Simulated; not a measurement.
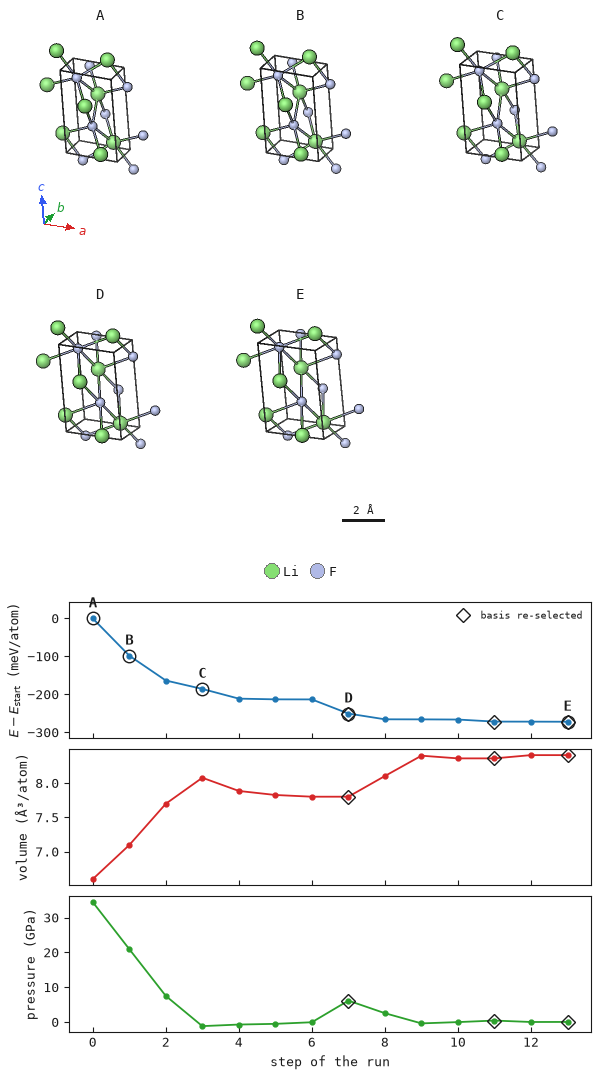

Frames of a relaxation of a crystal of LiF (a generated structure, set up in Cc) (coarse preliminary run), marked on the history of the run. The picture is a ball-and-stick view of the cell of the calculation, seen slightly off an axis.

Level of theory: DFT PBE, scalar-relativistic, plane waves, PAW.

Input
```yaml
crystal:
  lattice:
    - [2.02408775, -1.50627073, 0.0]
    - [2.02408775, 1.50627073, 0.0]
    - [-1.50710531, 0.0, 4.33021529]
  atoms:
    - { symbol: Li, position: [0.49010935, 0.82238511, 0.64646667] }
    - { symbol: Li, position: [0.82238511, 0.49010935, 0.14646667] }
    - { symbol: F, position: [0.17761489, 0.50989065, 0.85353333] }
    - { symbol: F, position: [0.50989065, 0.17761489, 0.35353333] }
basis:
  ecutwfc: 420
kpoints:
  mp_grid: { grid: [8, 8, 4] }
hamiltonian:
  xc: pbe
scf:
  occupations: { method: gaussian, width: 0.1 }
  lower_state_search: "off"
output:
  forces: true
  stress: true
  eigenvalues: true
relax:
  adjacent_minimum: "off"
  f_tol: 0.04
  max_steps: 70
  cell: { stress_tol: 0.4 }
```

Run as
```bash
dft run input.yaml --threads 1 --pin off --max-ram 2560MiB --backend cpu --events-out ev --progress --plain --runs-dir out
```

> What happens along the run?

The energy falls by 272 meV per atom in 10 accepted moves (13 points after the start). Largest force component: 0.43 eV/Å at the start, 0.0012 eV/Å at the end. Pressure: 34.46 GPa at the start and 0.05 GPa at the end. The SCF was repeated 3 times at an unchanged geometry on a basis and grid sized afresh for the cell, which shifted the energy by 37.2 meV per atom at most. The largest moves relative to the cell, 0.29 Å, are those of Li1, Li2, F3 and F4. F3 goes roughly along [−1 3 1]. Largest moves by element: F 0.29 Å, Li 0.29 Å. The volume changes by +27.4 %, with a = b 2.523 → 2.871 Å (+13.8 %), c 4.585 → 4.978 Å (+8.6 %), α 105.3° → 106.6°, β 105.3° → 106.6°, γ 73.3° → 60.3°. Near-neighbour distances that change, for instance: Li1–F4 2.517 → 2.038 Å, Li1–Li2 2.502 → 2.876 Å, Li1–Li1 2.523 → 2.871 Å, Li1–F3 1.809 → 2.036 Å. New near contacts form: Li1–F4 (2.52 → 2.04 Å), Li2–F3 (2.52 → 2.04 Å). Bond angles that change, for instance: Li1–F3–Li2 114.5° → 90.2°, F3–Li1–F4 114.5° → 90.2°, Li1–F3–Li2 156.7° → 179.9°. The space group (tolerance 0.01 Å) goes from Cc (No. 9) to Immm (No. 71). Energy changes below include the shifts from bases selected anew. From step 0 to 1: volume +7.5 %, energy −98.0 meV per atom. From step 1 to 3: F atoms move most (0.09 Å), volume +13.8 %, energy −87.5 meV per atom. From step 3 to 7: Li atoms move most (0.21 Å), volume −3.4 %, energy −64.8 meV per atom. From step 7 to 13: volume +7.8 %, energy −21.5 meV per atom.

Cost: the PBE cell relaxation behind this (4 atoms in its input) needed 45 s of wall time on one thread of Arm Neoverse V2, with a peak memory of 0.33 GiB. The host was shared, and the program was a development build.
